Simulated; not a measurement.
The compound is LiBH₄ (space group Cmmm, No. 65), taken as the geometry relaxed with DFT PBE, scalar-relativistic, plane waves, PAW; the starting structure was generated, so it need not be a known form of this composition.

```cif
data_structure
_symmetry_space_group_name_H-M 'Cmmm'
_symmetry_Int_Tables_number 65
_cell_length_a 5.5311
_cell_length_b 5.7522
_cell_length_c 2.4120
_cell_angle_alpha 90.000
_cell_angle_beta 90.000
_cell_angle_gamma 90.000
_cell_volume 76.74
loop_
_atom_site_label
_atom_site_type_symbol
_atom_site_symmetry_multiplicity
_atom_site_Wyckoff_symbol
_atom_site_fract_x
_atom_site_fract_y
_atom_site_fract_z
_atom_site_occupancy
Li1 Li 2 a 0.00000 0.00000 0.00000 1
B1 B 2 c 0.50000 0.00000 0.50000 1
H1 H 4 i 0.50000 0.84250 0.00000 1
H2 H 4 h 0.73440 0.00000 0.50000 1
```

Describe how the polyhedra about Li are linked (bonds: H–Li below 2.2 Å).

Li: LiH6 octahedron, sharing edges with two neighbours.

They form chains of edge-sharing octahedra along [001]. Their corner atoms also have B as close neighbours (those links are not drawn).

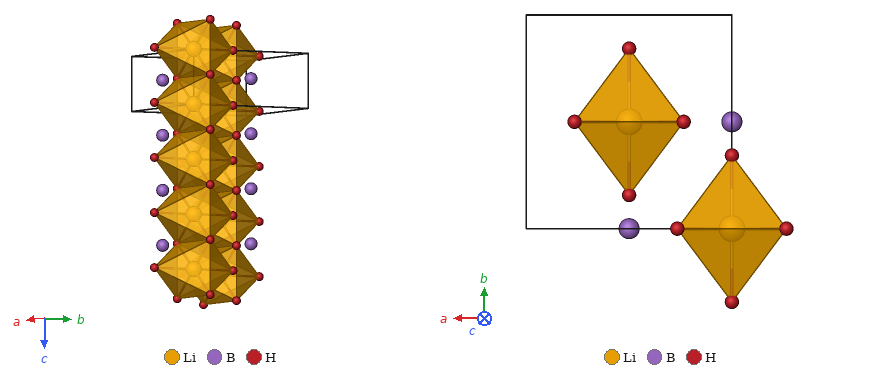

Polyhedra are drawn about Li (bonds: H–Li below 2.2 Å); other atoms are plain spheres. Two views of the same piece.

Cost: the PBE cell relaxation behind this (6 atoms in its input) took 41 s of wall time on one thread of Arm Neoverse N1, with a peak memory of 0.35 GiB. The command was `dft run input.yaml --threads 1 --pin off --max-ram 2048MiB --backend cpu --events-out ev --progress --plain --runs-dir out`. The host was shared with other jobs. The program was a development build.
